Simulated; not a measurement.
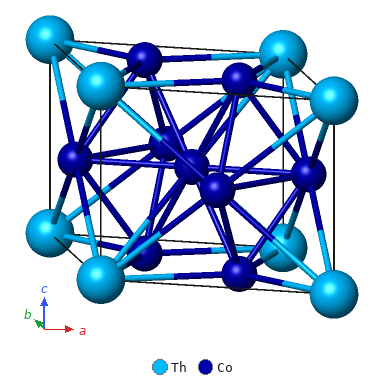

System: ThCo₅, space group P6/mmm (No. 191) (cell built by us, not taken from a database). The picture shows the conventional cell.

Structure:
```yaml
crystal:
  lattice:
    - [4.93777, 0.00000, 0.00000]
    - [-2.46889, 4.27624, 0.00000]
    - [0.00000, 0.00000, 3.97357]
  atoms:
    - { symbol: Th, position: [0.00000, 0.00000, 0.00000] }
    - { symbol: Co, position: [0.33333, 0.66667, 0.00000] }
    - { symbol: Co, position: [0.66667, 0.33333, 0.00000] }
    - { symbol: Co, position: [0.50000, 0.00000, 0.50000] }
    - { symbol: Co, position: [0.50000, 0.50000, 0.50000] }
    - { symbol: Co, position: [0.00000, 0.50000, 0.50000] }
```

Calculation: plane-wave density functional theory, PAW datasets, Gaussian smearing 0.05 eV: equation of state, the given zero-pressure cell scaled in volume with shape and atoms relaxed (as far as symmetry leaves them free). Level: r2SCAN with rVV10, collinear spin, no spin-orbit coupling. The state reached is ferromagnetic.

- exact exchange fraction: 0
- fraction rule: fixed
- exchange screening: 0 1/Å
- wave cutoff: 500 eV
- k mesh: 6×6×8

V(given) is 13.98 Å³/atom.

What does the calculation give for the energy above the given cell and pressure against V/V(given)? The V/V(given) takes the values 0.98, 1.00, 1.02, 1.04, 1.06.

The energy above the given cell is 2.66 meV/atom at V/V(given) 0.98 and 22.90 meV/atom at 1.06; the lowest computed point is at V/V(given) 1.00 (0.00 meV/atom). The pressure falls from 3.18 GPa at V/V(given) 0.98 to −8.25 GPa at 1.06, and changes sign near 1.00. The bulk modulus is 157 GPa. The bulk modulus pressure slope is 3.41.

```
V/V(given)  energy above the given cell (meV/atom)  pressure (GPa)
      0.98                                    2.66            3.18
      1.00                                    0.00           -0.06
      1.02                                    2.74           -3.05
      1.04                                   10.56           -5.81
      1.06                                   22.90           -8.25
```

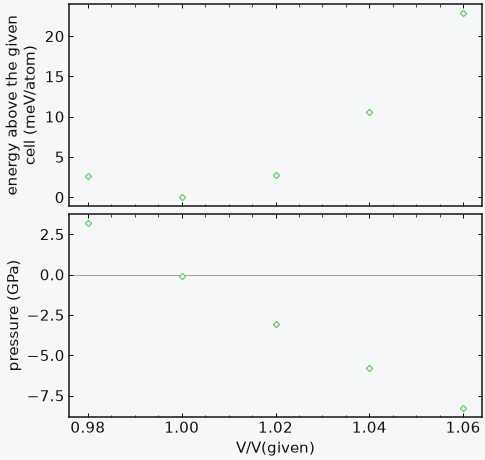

Note: no spin-orbit coupling, which matters for these elements.

Run times: 5 of the runs behind this (inputs of 6 atoms) took 54 to 57 s of wall time each (median 56 s), on 8 threads of Arm Neoverse V1. Launch command: `dft run input.yaml --threads 8 --pin off --max-ram 12288MiB --backend cpu --events-out ev --progress --plain --runs-dir out`. The hosts were shared, and the program was a development build.
